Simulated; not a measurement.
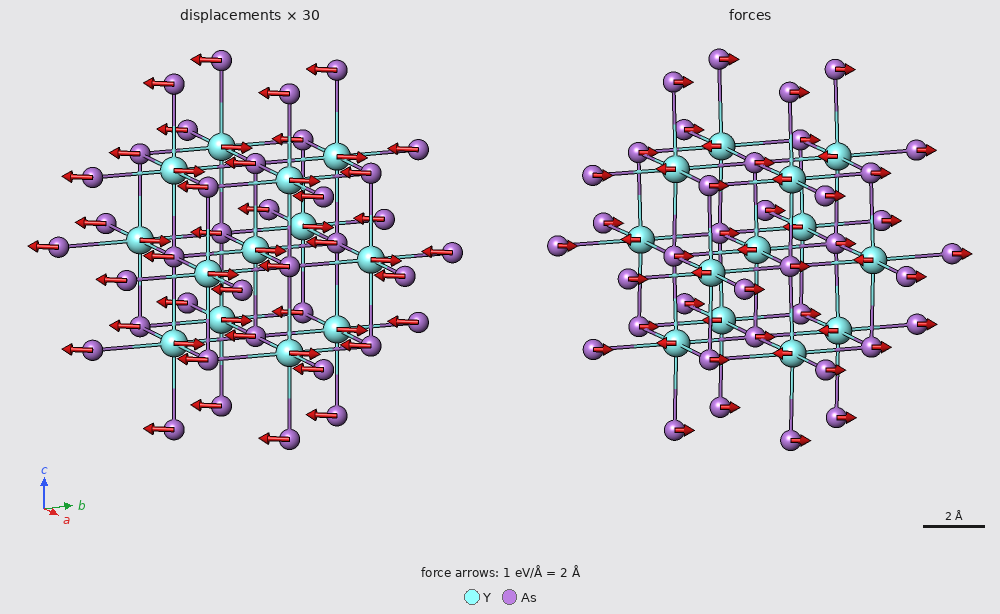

Left: a crystal of YAs (built on the rocksalt type), with red arrows for the displacements applied to it (without the part that the change of the cell carries along). Right: the displaced structure with the computed forces. Besides, the cell is strained by +2.3 % roughly along [3 0 1], +1.0 % roughly along [1 1 −3], −1.2 % along [−1 3 1] (volume +2.1 %). The picture is a ball-and-stick view of the conventional cell (4 times the calculation's cell), seen slightly off an axis. Lengths and directions refer to the drawn axes.

Theory: DFT PBE, scalar-relativistic, plane waves, PAW. (plane-wave cutoff 420 eV; k-point mesh 10 × 10 × 10; occupations gaussian; smearing width 0.05 eV; no spin polarisation)

How do the forces relate to the distortion?

Atoms are displaced by 0.04 Å relative to the cell: As 0.04 Å along [−2 −3 0], Y 0.04 Å along [2 3 0]. No relaxation follows. It costs 14.3 meV per atom. Pressure: 0.0 GPa before, −1.3 GPa after. The principal stresses (compression positive) are 1.3 GPa roughly along b, −1.8 GPa roughly along [−1 −1 3], −3.2 GPa roughly along [3 0 1]. The largest forces, 0.34 eV/Å, act on Y and As; on the Y atom it points along [−1 −2 0]. The forces point straight back along the displacements (cosine −0.98). Among the bonded contacts that change: As–Y 2.913 → 2.830 to 3.016 Å. The space group (tolerance 0.01 Å) goes from Fm-3m (No. 225) to P1 (No. 1).

Time and hardware: of two timed runs behind this (PBE single point; inputs of 2 atoms), the shorter took 1.1 s of wall time and the longer 15 s, on 2 threads of Arm Neoverse V2. Launch command: `dft run input.yaml --threads 2 --pin off --max-ram 2662MiB --backend cpu --events-out ev --progress --plain --runs-dir out`. The hosts were shared, so the times are rough. The program was a development build.
